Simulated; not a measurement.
Structure (in its standard cell), the input geometry of an electronic-structure calculation (not necessarily at equilibrium); the starting structure was generated, so it need not be a known form of this composition:

```yaml
crystal:
  lattice:
    - [4.54517, 0.00000, 0.00000]
    - [0.00000, 4.54517, 0.00000]
    - [0.00000, 0.00000, 4.54517]
  atoms:
    - { symbol: Cu, position: [0.00000, 0.00000, 0.00000] }
    - { symbol: Cu, position: [0.50000, 0.50000, 0.50000] }
    - { symbol: Cu, position: [0.25000, 0.00000, 0.50000] }
    - { symbol: Cu, position: [0.75000, 0.00000, 0.50000] }
    - { symbol: Cu, position: [0.50000, 0.25000, 0.00000] }
    - { symbol: Cu, position: [0.50000, 0.75000, 0.00000] }
    - { symbol: Cu, position: [0.00000, 0.50000, 0.25000] }
    - { symbol: Cu, position: [0.00000, 0.50000, 0.75000] }
```

Question: Predict the [210] zone-axis pattern (200 kV, kinematic, B = 0.8 Å²).

Answer: The spots form a rectangular net whose two shortest vectors correspond to d = 4.55 Å and 2.03 Å, 90.0° apart. They are 0 0 1 (itself extinct) and 1 -2 0. The pattern has symmetry 2mm. A glide plane extinguishes reflections such as 1 -2 -2, 1 -2 2; a screw axis and a glide plane both extinguish reflections such as 0 0 1, 0 0 3, 0 0 5; reflections such as 2 -4 -2, 2 -4 2 are allowed by the space group alone, but for these atoms absent or too weak to see.

Strongest reflections with d > 0.84 Å, one of each family (|F|² from tabulated Gaussian fits of the electron scattering factors, times a small damping for the curvature of the Ewald sphere):

```
   hkl  d (Å)  I (strongest = 100)
 0 0 2  2.273                  100
 0 0 4  1.136                   96
1 -2 0  2.033                   84
1 -2 1  1.856                   71
1 -2 3  1.215                   29
2 -4 0  1.016                   17
```

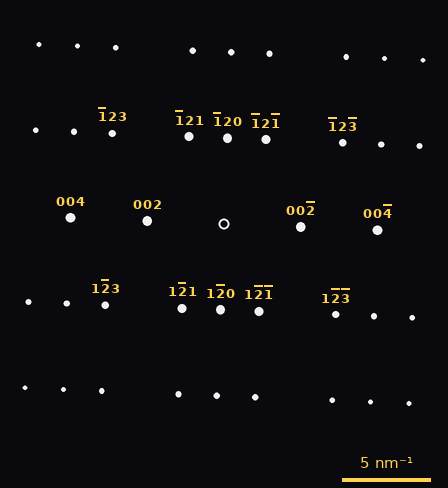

Calculated pattern, seen from the source side with [210] pointing towards the source.

The run behind this (8 atoms in its input) took 26 s of wall time on 2 threads (processor not recorded). The program was a development build.
